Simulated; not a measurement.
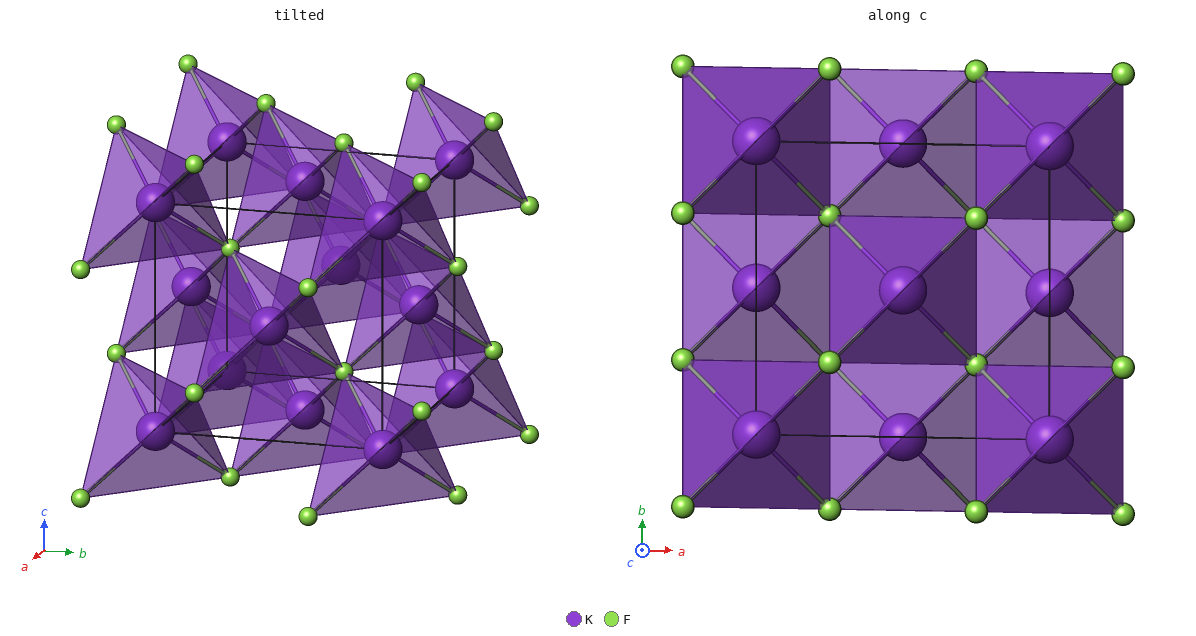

Shown here is a polyhedral view of the crystal, taken slightly off an axis and along the c axis. One drawn cell (a repeat of the simulation cell) is framed, with atoms on its boundary repeated. Some neighbours outside the box are added.

KF, a = 5.871 Å, b = 5.871 Å, c = 5.871 Å, α = 90.00°, β = 90.00°, γ = 90.98°. Strictly the space group is Imm2 (No. 44, within 0.01 Å). It is a distorted form of a face-centred cubic structure, space group F-43m (No. 216) within 0.25 Å: zinc blende (sphalerite type). It goes back to a structure type filled with these elements by a generator (whether the compound takes this form wasn't checked). The cell was then strained or its atoms displaced on purpose. The program was used for an electronic-structure calculation on it.

This one geometry was computed with an electronic-structure code (DFT, plane waves, PAW) at three levels of theory: r2SCAN, PBE and HSE06. It was relaxed with r2SCAN and then strained.

> How does the band gap change with the level of theory?

PBE: a gap of 5.17 eV, indirect; r2SCAN: a gap of 5.75 eV, indirect; HSE06: a gap of 7.04 eV, indirect.

> Collect the results in a table.

| level | cutoff (eV) | k-mesh of the run's cell | gap (eV) | pressure (GPa) |
| --- | --- | --- | --- | --- |
| r2SCAN | 500 | 8×8×8 | 5.75 | 0.0 |
| PBE | 420 | 8×8×8 | 5.17 | 0.9 |
| HSE06 | 420 | 6×6×6 | 7.04 | 0.4 |

Gaps are taken on the k-mesh or band path of each run.

Wall time of the runs with 2 atoms in the input: PBE single point, 1.8 s; r2SCAN single point, 4.3 s; HSE06 single point, 33 s. They ran on 4 threads (processor not recorded). This isn't a like-for-like benchmark. The program was a development build.
